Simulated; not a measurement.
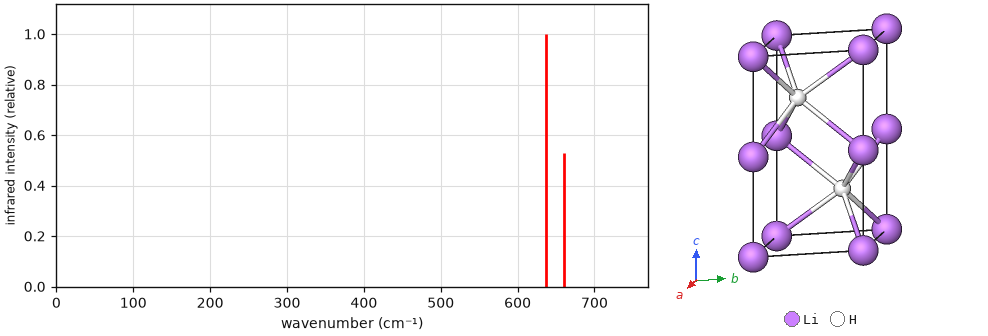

Plotted: infrared spectrum of the zone-centre phonons for LiH, space group P6_3/mmc (No. 194) (cell built by us, not taken from a database). The spectrum is scaled to its strongest line. These are zero-field (TO) frequencies; inactive modes don't show. The conventional cell is drawn beside the plot.

Structure:
```yaml
crystal:
  lattice:
    - [2.76042, 0.00000, 0.00000]
    - [-1.38021, 2.39059, 0.00000]
    - [0.00000, 0.00000, 4.86067]
  atoms:
    - { symbol: Li, position: [0.00000, 0.00000, 0.00000] }
    - { symbol: Li, position: [0.00000, 0.00000, 0.50000] }
    - { symbol: H, position: [0.33333, 0.66667, 0.25000] }
    - { symbol: H, position: [0.66667, 0.33333, 0.75000] }
```

How it was computed, with an electronic-structure code: perturbation theory at the zone centre of a relaxed insulator, optical modes (intensities summed over a level), dielectric tensors and Born charges, a negative frequency is imaginary, spin-unpolarised plane waves. Level: PBEsol.

```csv
setting,value
periodic directions,3
potentials,PAW
wave cutoff,420 eV
k mesh,9×9×4
```

### Which are the strongest infrared lines?

The strongest infrared line is at 637.6 cm⁻¹, followed by 659.9 (53 % of it).

The computed values:

```
frequency (cm⁻¹)  degeneracy  infrared ((debye/Å)²/amu)
           131.1           2                          0
           599.6           1                          0
           637.6           2                       90.8
           659.9           1                       47.9
           736.2           2                          0
          1062.3           1                          0
```

Cost: the PBEsol phonon run behind this needed 33 s of wall time on 2 threads of Intel Xeon at 2.5 GHz (Skylake/Cascade Lake), with a peak memory of 0.41 GiB. Launch command: `dft run input.yaml --threads 2 --pin off --max-ram 2211MiB --backend cpu --events-out ev --progress --plain --runs-dir out`. The host was shared, so the time is rough. The program was a development build.
